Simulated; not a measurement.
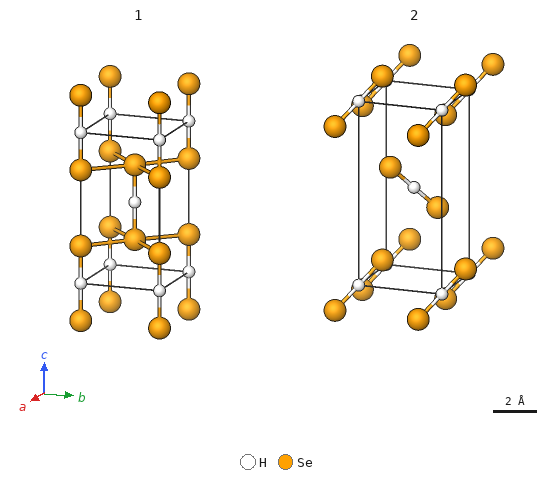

Two geometries of a crystal of HSe₂ (a generated structure, set up in Cmce), drawn at one scale. One is the start of a relaxation, the other its converged end. Style: ball-and-stick. Shown: the cell of the calculation, slightly off an axis.

Method: DFT, PAW plane waves, PBE. Set-up: plane-wave cutoff 420 eV; k-point mesh 7 × 7 × 3; occupations fermi dirac; smearing width 0.0708 eV; no spin polarisation; cell and atoms relaxed; force threshold 0.03 eV/Å; at most 80 steps.

Which one is relaxed?

Answer. Structure 1 is the relaxed one. The start is a swapped structure. The energy falls by 4.740 eV per cell of the calculation in 16 accepted moves (20 points after the start). Largest force component: 1 eV/Å at the start, 0.0007 eV/Å at the end. Pressure: −3.39 GPa at the start and −0.03 GPa at the end. The line search rejected the trial steps at points 14, 16, 18 of the run, counted from 0. The SCF was repeated once at an unchanged geometry on a basis and grid sized afresh for the cell, which shifted the energy by 4.7 meV per cell of the calculation at most. The largest moves relative to the cell, 1.48 Å, are those of Se atoms. H stays in place. The drawn cell changes as follows: a = b 4.253 → 3.945 Å (−7.3 %), c 8.813 → 7.226 Å (−18.0 %), γ 83.1° → 88.7°; the volume changes by −29.0 %. Among the contacts that change: Se–Se 3.888 → 2.820 Å, Se–Se 3.598 → 2.758 Å, Se–Se 3.248 → 3.580 Å, H–Se 1.624 → 1.790 Å. New near contacts form: Se–Se (3.60 → 2.76 Å), Se–Se (3.89 → 2.82 Å). The space group (tolerance 0.01 Å) goes from Cmce (No. 64) to Fmmm (No. 69).

Cost: the run behind this (6 atoms in its input) took 2.2 min of wall time on 2 threads of Arm Neoverse V2. Command: `dft run input.yaml --threads 2 --pin off --max-ram 3584MiB --backend cpu --events-out ev --progress --plain --runs-dir out`. The host was shared with other jobs. The program was a development build.
